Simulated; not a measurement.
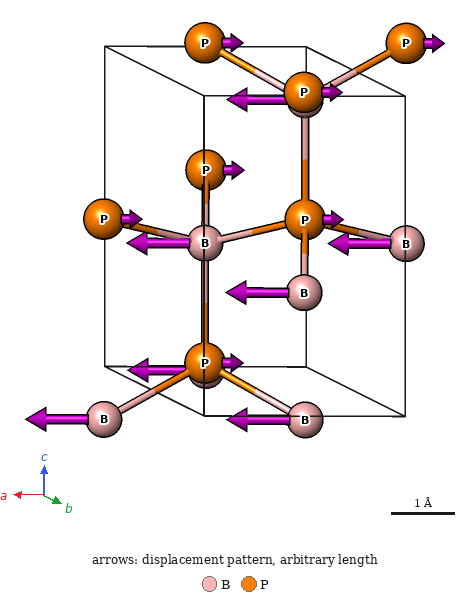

One vibrational mode of solid BP (a generated structure) at the zone centre. The purple arrows are the displacements of the atoms (eigenvector over the root of the mass), of arbitrary overall length and sign. The picture is a ball-and-stick view of the cell of the calculation, seen from a free direction.

Theory: DFT PBE, scalar-relativistic, plane waves, PAW.

Input
```yaml
crystal:
  lattice:
    - [3.1997283696, 0.0, 0.0]
    - [-1.5998641848, 2.7710460533, 0.0]
    - [0.0, 0.0, 5.3055470773]
  atoms:
    - { symbol: B, position: [0.3333333333, 0.6666666667, 0.937123498] }
    - { symbol: B, position: [0.6666666667, 0.3333333333, 0.437123498] }
    - { symbol: P, position: [0.3333333333, 0.6666666667, 0.5628816148] }
    - { symbol: P, position: [0.6666666667, 0.3333333333, 0.0628816148] }
basis:
  ecutwfc: 420
kpoints:
  mp_grid: { grid: [12, 12, 6] }
hamiltonian:
  xc: pbe
scf:
  occupations: { method: fixed }
output:
  eigenvalues: true
phonons:
  method: dfpt
  dielectric: true
  rigid_motions: translations
  eigenvectors: true
  qmesh: [3, 3, 1]
  temperatures: { t_max: 1000, t_step: 100 }
  qpath:
    path:
      - [[0.0, 0.0, 0.0], [0.5, 0.0, 0.0], [0.33333333, 0.33333333, 0.0], [0.0, 0.0, 0.0], [0.0, 0.0, 0.5], [0.5, 0.0, 0.5], [0.33333333, 0.33333333, 0.5], [0.0, 0.0, 0.5]]
      - [[0.5, 0.0, 0.5], [0.5, 0.0, 0.0]]
      - [[0.33333333, 0.33333333, 0.5], [0.33333333, 0.33333333, 0.0]]
    npoints: 8
```

Launched with:
```bash
dft run input.yaml --threads 1 --pin off --max-ram 2560MiB --backend cpu --events-out ev --progress --plain --runs-dir out
```

Frequencies are those without the non-analytic (LO–TO) term.

Question: What mode is this, and where does it lie in the spectrum?

Answer: This is the E₁ mode (doubly degenerate; one member of the set is drawn) at 23.9 THz, the highest optical level, infrared- and Raman-active by symmetry. The B sublattice moves against the P sublattice, along a; it stretches short B–P bonds (1.96 Å); the kinetic energy is shared as B 74 %, P 26 %. Its infrared intensity is 3.1 (D/Å)²/amu for the set.

The PBE phonon run behind this took 3.4 min (wall time) on one thread of Intel Xeon 6975P-C (Granite Rapids), with a peak memory of 0.96 GiB. The host was shared, and the program was a development build.
